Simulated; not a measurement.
# EuO (Fm-3m): the equilibrium volume

Aim: the volume at which the pressure of EuO (Fm-3m) vanishes. The cell was built by placing the elements on the sites of a structure type; the runs don't test whether it is the stable form.

Program: an electronic-structure code. Level of theory: DFT PBE+U (U_eff = 6 eV on Eu 4f), scalar-relativistic, plane waves, PAW. These are calculated values, not measurements.

2 further runs of the same task are left out: 2 set aside as unsound or not needed. Runs told in other sessions of the task aren't counted.

### Step 1. The system as given

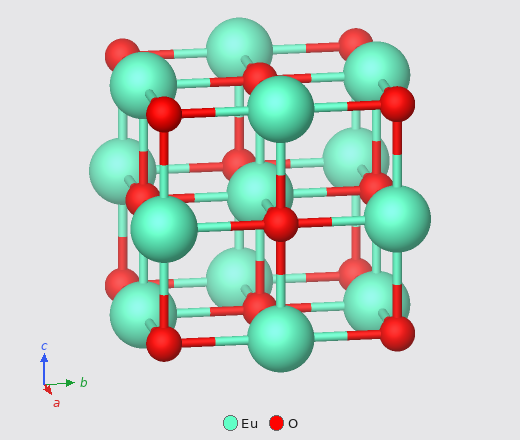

Start, viewed slightly off an axis; europium green, oxygen red. Atoms on the faces are drawn again on the opposite ones. The cell drawn here is the conventional one.

As a file:

```xyz
2
Lattice="0.0000 2.5805 2.5805 2.5805 0.0000 2.5805 2.5805 2.5805 0.0000" Properties=species:S:1:pos:R:3 pbc="T T T"
Eu    2.5805    2.5805    2.5805
O     0.0000    0.0000    0.0000
```

Starting moments: Eu 7.00 μB.

### Step 2. The first run (PBE+U, 6×6×6 mesh)

input.yaml reads:

```yaml
crystal:
  lattice:
    - [0.0, 2.58049672, 2.58049672]
    - [2.58049672, 0.0, 2.58049672]
    - [2.58049672, 2.58049672, 0.0]
  atoms:
    - { symbol: Eu, position: [0.5, 0.5, 0.5], spin: 7.0 }
    - { symbol: O, position: [0.0, 0.0, 0.0] }
basis:
  ecutwfc: 420
kpoints:
  mp_grid: { grid: [6, 6, 6] }
hamiltonian:
  xc: pbe
  hubbard: { sites: [{ species: Eu, l: f, u_eff: 6.0 }] }
scf:
  occupations: { method: gaussian, width: 0.1 }
  lower_state_search: "off"
output:
  forces: true
  stress: true
  eigenvalues: true
  populations: true
  hubbard: { sites: [{ species: Eu, l: f }] }
magnetization:
  spin_polarized: true
```

On the command line:

```
$ dft run input.yaml --threads 8 --pin off --max-ram 14336MiB --backend cpu --events-out ev --progress --plain --runs-dir out
```

Standard output (excerpt; [...] marks lines left out):

```text
Warning: RAYON_NUM_THREADS=8 ignored (pool sized by the plan → 8); use --threads N
Eu: projections on atomic orbitals take those of the free atom [Kr 4d10] 4f7 5s2 5p6 5d0 6s2, of charge +0.00 (hamiltonian.pseudopotentials.projection_atoms); the dataset's partial waves leave at most 1.0e-3 of an orbital's norm unspanned inside its sphere
O: projections on atomic orbitals take those of the free atom [He] 2s2 2p4, of charge +0.00 (hamiltonian.pseudopotentials.projection_atoms); the dataset's partial waves leave at most 1.9e-8 of an orbital's norm unspanned inside its sphere
[...]
Pseudopotentials: kind: paw
Pseudopotential: Eu, paw, valence charge 17, recommended cutoff 420 eV (normal), Eu.paw
Pseudopotential: O, paw, valence charge 6, recommended cutoff 420 eV (normal), O.paw
Functional definition: PBE
[...]
Crystal: 2 atoms, lattice volume = 34.367 Å³
Basis set: ecut = 420 eV, 645 PW (Γ), exchange–correlation on 50×50×50 points (8 copies of the dense FFT grid, shifted against one another)
Bands: 19, of which v1, the nominal top of the filled ones, is band 12 counted from 1 (11 counted from 0)
Symmetry: 48 space group operations
Space group: Fm-3m (ITA 225), of the structure as read, at distance tolerance 3.3e-5 Å
Magnetic group: BNS 225.116 (UNI 1618), of the structure as read, at distance tolerance 3.3e-5 Å
k-points: 16 of 216
[...]
Starting moments: Σ|m| = 7 μB on 1 of 2 sites
[...]
Per-site moments (μB) at R_I (Å): [(6.75938923181967, 1.064454897), (-0.08292700337497338, 1.064454897)]
Free energy (F): -9336.557039 eV
[...]
E sigma→0 (E₀):  -9336.557017 eV
Entropy (-TS):   -0.000043 eV (-0.021 meV/atom)
Fermi energy:    12.676211 eV
[...]
--- Forces (eV/Å), atoms counted from 1 ---
  atom   1  Eu     0.00000000     0.00000000    -0.00000000
  atom   2  O     -0.00000000     0.00000000     0.00000000
[...]
--- Stress (GPa, compression-positive) ---
        0.850616      -0.000000      -0.000000
        0.000000       0.850616      -0.000000
        0.000000      -0.000000       0.850616
  P = ⅓ Tr σ = 0.8506 GPa (8.506 kbar)
--- Band table (eV; the first three rows and the last of 32) ---
  k-point 0 ↑: bands = ["-26.9939", "-5.5128", "-5.5128", "-5.5128", "-4.7184", "9.6653", "9.6653", "9.6653", "11.2779", "11.7392", "11.7392", "11.7392", "12.5055", "12.5055", "12.5055", "13.7050", "15.7636", "15.7636", "15.7636"]
[...]
Occupation matrices written to <dir>
--- Löwdin populations: 2 sites ---
  site symbol       q [e]    m [muB]
     0     Eu     16.4009     7.0961
     1      O      6.5668    -0.0998
  spilling = 0.001407 (of n_electrons = 23.000000)
--- Occupation matrices: 1 shell (run DFT+U table (all-electron-ortho-atomic); ε = 1.98e-3) ---
  Eu0 f_4F: site group Oh (m-3m)
  Eu0 f_4F up     Tr n = 6.9500  λ = 0.990 0.991 0.991 0.991 0.996 0.996 0.996  [4× z3 0.25 (T1u 0.75) T1u(0.75) | 3× z(x2-y2) 0.33 (T2u 1.00) T2u(1.00)]
  Eu0 f_4F dn     Tr n = 0.0198  λ = 0.000 0.002 0.002 0.002 0.005 0.005 0.005  [4× z(x2-y2) 0.25 (T2u 0.75) T2u(0.75) | 3× z3 0.33 (T1u 1.00) T1u(1.00)]
  Tr n, λ and their labels are of the run-group-symmetrised matrices; stabiliser: 48 of 96 elements of G0×{1,Θ} (closed), max defect 3.8e-15 at τ = 4.2e-4
```

It took 0.55 s on 8 threads of Intel Xeon 6975P-C (Granite Rapids), shared host; peak memory 0.4 GiB.

In short: volume 17.183 Å³/atom, pressure 0.85 GPa, gap on the mesh 0.34 eV, spin moments in the atoms' spheres Eu 6.76; O -0.08 μB.

### Step 3. Full relaxation

input.yaml reads:

```yaml
crystal:
  lattice:
    - [0.0, 2.58049672, 2.58049672]
    - [2.58049672, 0.0, 2.58049672]
    - [2.58049672, 2.58049672, 0.0]
  atoms:
    - { symbol: Eu, position: [0.5, 0.5, 0.5], spin: 7.44 }
    - { symbol: O, position: [0.0, 0.0, 0.0] }
basis:
  ecutwfc: 420
kpoints:
  mp_grid: { grid: [10, 10, 10] }
hamiltonian:
  xc: pbe
  hubbard: { sites: [{ species: Eu, l: f, u_eff: 6.0 }] }
scf:
  occupations: { method: gaussian, width: 0.02 }
  lower_state_search: "off"
output:
  forces: true
  stress: true
  eigenvalues: true
  populations: true
  hubbard: { sites: [{ species: Eu, l: f }] }
  write_density: true
  write_potential: true
  elf: true
  volumetric_format: npy
magnetization:
  spin_polarized: true
relax:
  adjacent_minimum: "off"
  f_tol: 0.005
  max_steps: 80
  cell: { stress_tol: 0.05 }
```

On the command line:

```
$ dft run input.yaml --threads 8 --pin off --max-ram 14336MiB --backend cpu --events-out ev --progress --plain --runs-dir out
```

Standard output:

```text
Warning: RAYON_NUM_THREADS=8 ignored (pool sized by the plan → 8); use --threads N
Eu: projections on atomic orbitals take those of the free atom [Kr 4d10] 4f7 5s2 5p6 5d0 6s2, of charge +0.00 (hamiltonian.pseudopotentials.projection_atoms); the dataset's partial waves leave at most 1.0e-3 of an orbital's norm unspanned inside its sphere
O: projections on atomic orbitals take those of the free atom [He] 2s2 2p4, of charge +0.00 (hamiltonian.pseudopotentials.projection_atoms); the dataset's partial waves leave at most 1.9e-8 of an orbital's norm unspanned inside its sphere
Engine: dft, x86_64-unknown-linux-gnu
Pseudopotentials: kind: paw
Pseudopotential: Eu, paw, valence charge 17, recommended cutoff 420 eV (normal), Eu.paw
Pseudopotential: O, paw, valence charge 6, recommended cutoff 420 eV (normal), O.paw
Functional definition: PBE
  parameter kappa = 0.804
  parameter beta = 0.06672455060314922
  exchange = pbe_x(kappa = kappa, mu = beta*pi^2/3)
  correlation = pbe_c(beta = beta)
Crystal: 2 atoms, lattice volume = 34.367 Å³
Basis set: ecut = 420 eV, 645 PW (Γ), exchange–correlation on 50×50×50 points (8 copies of the dense FFT grid, shifted against one another)
Bands: 20, of which v1, the nominal top of the filled ones, is band 12 counted from 1 (11 counted from 0)
Symmetry: 48 space group operations
Space group: Fm-3m (ITA 225), of the structure as read, at distance tolerance 3.3e-5 Å
Magnetic group: BNS 225.116 (UNI 1618), of the structure as read, at distance tolerance 3.3e-5 Å
k-points: 47 of 1000
Non-local potential: Eu, projectors of the file, l = 0: 3, l = 1: 2, l = 2: 2, l = 3: 3
Non-local potential: O, projectors of the file, l = 0: 2, l = 1: 2, l = 2: 1
PAW form: soft (Blöchl's): semilocal exchange-correlation on the pseudo side does not see the compensation charge
PAW one-centre angular grid: Eu, 590 points (default); XC on 64 Gauss nodes
PAW one-centre angular grid: O, 110 points (default); XC on 64 Gauss nodes
Initial density: superposition of atomic densities (chi_scale 0.1, normalization cell)
Starting moments: Σ|m| = 7.44 μB on 1 of 2 sites
Initial wavefunctions: pseudopotential atomic-orbital guess
Functional: x = pbe(κ = 0.804, μ = 0.2195149727645171), c = pbe(β = 0.06672455060314922)
SCF iter   1: F=—  HF=-9335.681167 eV  |F-HF|=—  |Δ(HF+E_count)|=         —  Δρ=3.35e-1 (↑3.35e-1 ↓2.61e-1)  dr2=7.22e0  dr2_m=2.68e1  M=7.000 μB ∫|m|=7.216 μB  β_m=1.00  ethr=3.10e-3  ⟨swp⟩=5.9  Hψ=7687  notcnv=0
preconditioner: auto → none  [insulator: Δε(μ)=2.023 eV  Ē_g=15.292 eV  σ=0.020 eV  W_gap=1.00  n_scr=14 (ndim 8)  ℏωp=29.0 eV  f_vac=0.000  D(μ)=0.00/eV (n_scr^D=0)  ε∞_Penn≈4.6]
SCF iter   2: F=—  HF=-9328.575706 eV  |F-HF|=—  |Δ(HF+E_count)|=    7.11e0  Δρ=5.12e-2 (↑5.12e-2 ↓3.10e-2)  dr2=4.23e-1  dr2_m=3.82e-1  M=7.000 μB ∫|m|=7.220 μB  β_m=1.00  ethr=3.10e-3  ⟨swp⟩=3.1  Hψ=5370  notcnv=0  defer=120
SCF iter   3: F=—  HF=-9330.981045 eV  |F-HF|=—  |Δ(HF+E_count)|=    2.41e0  Δρ=1.74e-2 (↑1.74e-2 ↓1.08e-2)  dr2=1.48e-1  dr2_m=1.42e-2  M=7.000 μB ∫|m|=7.199 μB  β_m=1.00  ethr=1.84e-3  ⟨swp⟩=3.4  Hψ=4020  notcnv=0  defer=127
SCF iter   4: F=—  HF=-9333.952975 eV  |F-HF|=—  |Δ(HF+E_count)|=    2.97e0  Δρ=7.42e-3 (↑7.42e-3 ↓7.38e-3)  dr2=1.65e-2  dr2_m=8.70e-3  M=7.000 μB ∫|m|=7.200 μB  β_m=0.30  ethr=6.44e-4  ⟨swp⟩=3.1  Hψ=4130  notcnv=0  defer=136
Mixer restart at iter 4: flushing history
spin-set hold released at iteration 4 (site moments contracting): the magnetisation degrees of freedom join the quasi-Newton model from the next iteration; the mixer history was flushed
SCF iter   5: F=—  HF=-9335.304259 eV  |F-HF|=—  |Δ(HF+E_count)|=    1.35e0  Δρ=8.06e-3 (↑4.97e-3 ↓8.06e-3)  dr2=1.40e-2  dr2_m=9.06e-3  M=7.000 μB ∫|m|=7.195 μB  β_m=0.65  ethr=7.18e-5  ⟨swp⟩=3.2  Hψ=4190  notcnv=0  defer=143
SCF iter   6: F=—  HF=-9336.591933 eV  |F-HF|=—  |Δ(HF+E_count)|=    1.29e0  Δρ=1.79e-2 (↑1.79e-2 ↓5.76e-3)  dr2=1.07e-1  dr2_m=2.39e-2  M=7.000 μB ∫|m|=7.196 μB  β_m=0.49  ethr=6.07e-5  ⟨swp⟩=5.3  Hψ=6519  notcnv=0  defer=167
SCF iter   7: F=—  HF=-9336.555069 eV  |F-HF|=—  |Δ(HF+E_count)|=   3.69e-2  Δρ=3.21e-3 (↑3.21e-3 ↓2.58e-3)  dr2=1.95e-4  dr2_m=2.62e-3  M=7.000 μB ∫|m|=7.191 μB  β_m=0.68  ethr=6.07e-5  ⟨swp⟩=4.3  Hψ=5072  notcnv=0  defer=166
SCF iter   8: F=—  HF=-9336.558230 eV  |F-HF|=—  |Δ(HF+E_count)|=   3.16e-3  Δρ=1.16e-3 (↑8.94e-4 ↓1.16e-3)  dr2=8.88e-4  dr2_m=1.31e-4  M=7.000 μB ∫|m|=7.194 μB  β_m=0.64  ethr=8.48e-7  ⟨swp⟩=3.1  Hψ=4136  notcnv=0  defer=159
SCF iter   9: F=—  HF=-9336.558401 eV  |F-HF|=—  |Δ(HF+E_count)|=   1.71e-4  Δρ=1.30e-3 (↑1.30e-3 ↓8.90e-4)  dr2=1.12e-3  dr2_m=1.27e-4  M=7.000 μB ∫|m|=7.192 μB  β_m=0.47  ethr=8.48e-7  ⟨swp⟩=3.2  Hψ=3965  notcnv=0  defer=158
SCF iter  10: F=—  HF=-9336.558149 eV  |F-HF|=—  |Δ(HF+E_count)|=   2.53e-4  Δρ=1.31e-4 (↑6.14e-5 ↓1.31e-4)  dr2=1.26e-6  dr2_m=2.61e-6  M=7.000 μB ∫|m|=7.194 μB  β_m=0.68  ethr=8.48e-7  ⟨swp⟩=2.9  Hψ=3422  notcnv=0  defer=156
SCF iter  11: F=—  HF=-9336.558151 eV  |F-HF|=—  |Δ(HF+E_count)|=   2.02e-6  Δρ=2.23e-5 (↑2.23e-5 ↓1.27e-5)  dr2=9.26e-8  dr2_m=7.23e-8  M=7.000 μB ∫|m|=7.194 μB  β_m=0.82  ethr=4.35e-10  ⟨swp⟩=14.9  Hψ=15624  notcnv=0
iter 12 did not close the SCF: its close was put off until two iterations running show no level that it waits for move by more than its bar (scf_convergence_deferred on its scf_iter line)
SCF iter  12: F=-9336.558151 eV  HF=-9336.558151 eV  |F-HF|=5.35e-9  |Δ(HF+E_count)|=   5.36e-8  Δρ=8.79e-6 (↑8.79e-6 ↓6.30e-6)  dr2=7.62e-9  dr2_m=1.58e-8  M=7.000 μB ∫|m|=7.194 μB  β_m=0.91  ethr=4.03e-10  ⟨swp⟩=6.6  Hψ=10686  notcnv=0
SCF iter  13: F=-9336.558151 eV  HF=-9336.558151 eV  |F-HF|=1.60e-10  |Δ(HF+E_count)|=   1.31e-8  Δρ=1.17e-6 (↑1.17e-6 ↓6.36e-7)  dr2=3.58e-10  dr2_m=1.82e-10  M=7.000 μB ∫|m|=7.194 μB  ethr=3.31e-11  ⟨swp⟩=6.5  Hψ=10504  notcnv=0
SCF 1 converged in 13 iterations: F = -9336.558151 eV  dr2 = 3.58e-10
relax step   1: F+E_penalty+E_count = -9336.55815092 eV  Δ(F+E_penalty+E_count) = +0.000e0 eV  max|allowed force component| = 2.981e-29 eV/Å  Δτ_max = 0.0000 Å  P = +0.796 GPa  Ω = 34.367 Å³  (13 SCF iters, dr2 threshold 1.00e-7 eV, accepted)
[... 16 lines left out ...]
relax step   2: F+E_penalty+E_count = -9336.55644645 eV  Δ(F+E_penalty+E_count) = +1.704e-3 eV  max|allowed force component| = 9.124e-29 eV/Å  Δτ_max = 0.0000 Å  P = -0.777 GPa  Ω = 34.967 Å³  energy of the carried Pulay correction = -1.698e-3 eV  (7 SCF iters, dr2 threshold 2.00e-7 eV, rejected (line search))
[... 13 lines left out ...]
relax step   3: F+E_penalty+E_count = -9336.55805497 eV  Δ(F+E_penalty+E_count) = +9.595e-5 eV  max|allowed force component| = 1.307e-28 eV/Å  Δτ_max = 0.0000 Å  P = +0.015 GPa  Ω = 34.659 Å³  energy of the carried Pulay correction = -8.289e-4 eV  (9 SCF iters, accepted)
[... 10 lines left out ...]
relax step   4: F+E_penalty+E_count = -9336.55897618 eV  Δ(F+E_penalty+E_count) = -9.212e-4 eV  max|allowed force component| = 1.310e-28 eV/Å  Δτ_max = 0.0000 Å  P = +0.049 GPa  Ω = 34.659 Å³  stress off target by 4.92e-2 GPa  SCF on the basis re-selected at this cell (its energy is not comparable with the rows above)  (6 SCF iters)
basis re-selected at this cell: Δ(F+E_penalty+E_count) = -9.212e-4 eV, ΔP = +0.035 GPa vs the last step (what re-selecting the basis moved, of the pressure what is left beyond the Pulay correction that the steps carried, after the strain that the cell walked since its last selection, with what the two solves' SCF thresholds leave and, on support functions, any second-order correction that the steps lacked; it is no measure of the basis error at this ecutwfc). This SCF's stress stands 4.92e-2 GPa from its target on what of the cell is left free (relax.cell.stress_tol is 5.00e-2 GPa) and its largest allowed force component is 1.31e-28 eV/Å (relax.f_tol is 5.00e-3 eV/Å): within both
SCF converged after 6 iterations
Magnetization: 7.0000 μB (15.0000 up, 8.0000 down)
Absolute magnetization: 7.1933 μB (∫|ρ↑−ρ↓|, with the PAW one-centre terms)
Spin contamination: 0.0130 ħ² per cell (⟨S²⟩ above its minimum at these occupations)
Per-site moments (μB) at R_I (Å): [(6.763085543858477, 1.0674592799547862), (-0.08391209407698107, 1.0674592799547862)]
Free energy (F): -9336.558976 eV
Harris-Foulkes:  -9336.558976 eV  (|F-HF|=2.87e-10)
Internal energy: -9336.558976 eV  (E = F + TS)
E sigma→0 (E₀):  -9336.558976 eV
Fermi energy:    12.547758 eV
--- Per-component energies (eV) ---
  E_band       = 47.300862
  E_kinetic    = 527.206564
  E_local      = -1989.727426  (includes V_loc(G=0)·N_el)
  E_nonlocal   = 527.134661
  E_hartree    = 781.876762
  E_xc         = -252.218333
  E_vxc        = -298.641436  (∫ρ·V_xc dr)
  E_hubbard    = 0.204707  (on-site DFT+U / exact-exchange correction)
  E_vhub       = -20.501208  (the Hubbard potential's part of the band-sum identity)
  E_paw        = -6548.905108  (= ΣΔE_a)
  E_vpaw       = -261.926101  (= ΣTr[D̂ρ^β])
  E_aug_tail   = 0.002344  (compensation charges beyond the density's cutoff)
  E_ewald      = -2382.133147
  E_smearing   = -0.000000  (= −TS)
  E_closure    = 0.000000  (closes the sum)
  Σ components = -9336.558976   (vs F -9336.558976, Δ=0.00e0)
--- Forces (eV/Å), atoms counted from 1 ---
  atom   1  Eu    -0.00000000     0.00000000     0.00000000
  atom   2  O      0.00000000    -0.00000000    -0.00000000
  max |Σ_I F_I| component: 2.43e-28 eV/Å
--- Stress (GPa, compression-positive) ---
        0.049157      -0.000000      -0.000000
       -0.000000       0.049157      -0.000000
       -0.000000      -0.000000       0.049157
  P = ⅓ Tr σ = 0.0492 GPa (0.492 kbar)
--- Band table (eV; the first three rows and the last of 94) ---
  k-point 0 ↑: bands = ["-27.1356", "-5.6624", "-5.6624", "-5.6624", "-4.8203", "9.5552", "9.5552", "9.5552", "11.1374", "11.5920", "11.5920", "11.5920", "12.3541", "12.3541", "12.3541", "13.5356", "15.6334", "15.6334", "15.6334", "17.8251"]
  k-point 1 ↑: bands = ["-27.1273", "-6.0057", "-5.6707", "-5.6707", "-4.5024", "9.3383", "9.5086", "9.5086", "11.1523", "11.5596", "11.5596", "11.5928", "12.1646", "12.2323", "12.2323", "14.0697", "15.6309", "15.8569", "15.8569", "18.1241"]
  k-point 2 ↑: bands = ["-27.1052", "-6.5411", "-5.6923", "-5.6923", "-4.0351", "8.8600", "9.3821", "9.3821", "11.1933", "11.4848", "11.4848", "11.5950", "11.8925", "11.9749", "11.9749", "15.2351", "15.6978", "16.4607", "16.4607", "18.8951"]
  k-point 46 ↓: bands = ["-23.8764", "-5.4335", "-4.1421", "-3.9335", "-2.8909", "9.1748", "9.9720", "9.9869", "15.5080", "17.3341", "19.0706", "21.6741", "21.8626", "21.9302", "22.0353", "22.1175", "22.2081", "22.3063", "22.3687", "22.3714"]
Occupation matrices written to <dir>
--- Relaxed structure (3 steps of the walk, 2 accepted, 1 SCFs on fresh bases) ---
  F+E_penalty+E_count = -9336.55897618 eV   max|allowed force component| = 1.310e-28 eV/Å   (the final SCF, on the basis selected at the relaxed cell)
  cell:  # Å, volume = 34.6587 Å³
    - [0.0, 2.587780072617664, 2.587780072617664]
    - [2.587780072617664, 1.0190744065791178e-33, 2.587780072617664]
    - [2.587780072617664, 2.587780072617664, -2.0381488131582358e-34]
  atoms:
    - { symbol: Eu, position: [0.5000000000000001, 0.5000000000000001, 0.5000000000000001] }
    - { symbol: O, position: [9.19198838605701e-47, -8.909157974178331e-47, -1.1454631681086426e-46] }
--- Löwdin populations: 2 sites ---
  site symbol       q [e]    m [muB]
     0     Eu     16.3971     7.0972
     1      O      6.5704    -0.1009
  spilling = 0.001414 (of n_electrons = 23.000000)
--- Occupation matrices: 1 shell (run DFT+U table (all-electron-ortho-atomic); ε = 2.47e-5) ---
  Eu0 f_4F: site group Oh (m-3m)
  Eu0 f_4F up     Tr n = 6.9508  λ = 0.990 0.991 0.991 0.991 0.996 0.996 0.996  [xyz 1.00 (A2u 1.00) A2u(1.00) | 3× z3 0.33 (T1u 1.00) T1u(1.00) | 3× z(x2-y2) 0.33 (T2u 1.00) T2u(1.00)]
  Eu0 f_4F dn     Tr n = 0.0194  λ = 0.000 0.002 0.002 0.002 0.005 0.005 0.005  [xyz 1.00 (A2u 1.00) A2u(1.00) | 3× z(x2-y2) 0.33 (T2u 1.00) T2u(1.00) | 3× z3 0.33 (T1u 1.00) T1u(1.00)]
  Tr n, λ and their labels are of the run-group-symmetrised matrices; stabiliser: 48 of 96 elements of G0×{1,Θ} (closed), max defect 5.8e-15 at τ = 5.2e-6
```

Wall time 2.5 s (8 threads of Intel Xeon 6975P-C (Granite Rapids), shared host); peak memory 0.49 GiB.

Relaxation path:

```csv
step,energy from step 1 (meV/atom),largest force component (eV/Å),pressure (GPa),volume (Å³/atom)
1,0.0,0.000,0.80,17.183
2,0.9,0.000,-0.78,17.484
3,0.0,0.000,0.01,17.329
4,-0.4,0.000,0.05,17.329
```

Step 1 is the start. Step 2 was tried and not accepted. Step 4 repeats the geometry before it on a plane-wave basis chosen anew for the final cell, which shifts the energy by -0.5 meV/atom.

This gives: volume 17.329 Å³/atom, pressure 0.05 GPa, gap on the mesh 0.39 eV, spin moments in the atoms' spheres Eu 6.76; O -0.08 μB.

### Step 4. The cell, before and after

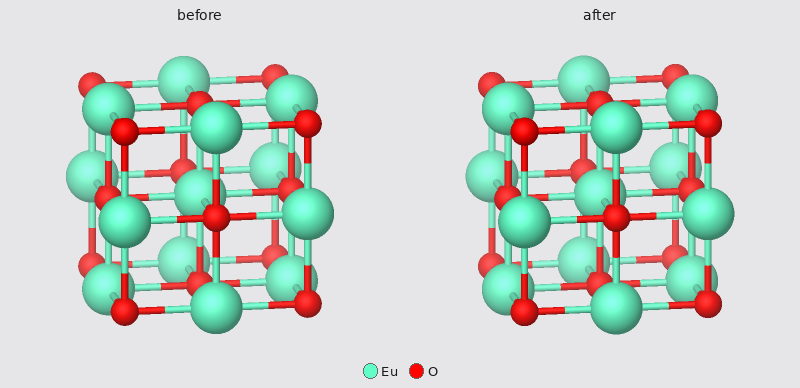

The structure before (left) and after (right), at one scale. Drawn in the start's conventional cell.

The cell before and after:

| cell as typed | before | after | change |
| --- | --- | --- | --- |
| a (Å) | 3.649 | 3.660 | +0.3 % |
| b (Å) | 3.649 | 3.660 | +0.3 % |
| c (Å) | 3.649 | 3.660 | +0.3 % |
| volume (Å³/atom) | 17.183 | 17.329 | +0.8 % |
| shortest distance (Å) | 2.580 | 2.588 | +0.3 % |
| space group | Fm-3m | Fm-3m | same |

### Step 5. Summary of results

```
               quantity                                                                      value
                 volume                                                             17.329 Å³/atom
               pressure                                                                   0.05 GPa
      conventional cell  a = 5.176 Å, b = 5.176 Å, c = 5.176 Å, α = 90.00°, β = 90.00°, γ = 90.00°
        gap on the mesh                                                                    0.39 eV
spin moments in spheres                                                        Eu 6.76; O -0.08 μB
```

**Reading.** From the first run shown, the volume went from 17.18 to 17.33 Å³/atom (+0.8 %) in 2 runs, where the pressure is zero within 0.05 GPa. With a Hubbard U or exact exchange the result depends on the state in which the open shell ends, and a lower one can't be excluded. Spin–orbit coupling is left out, though the cell holds Eu; it splits the 4f levels.
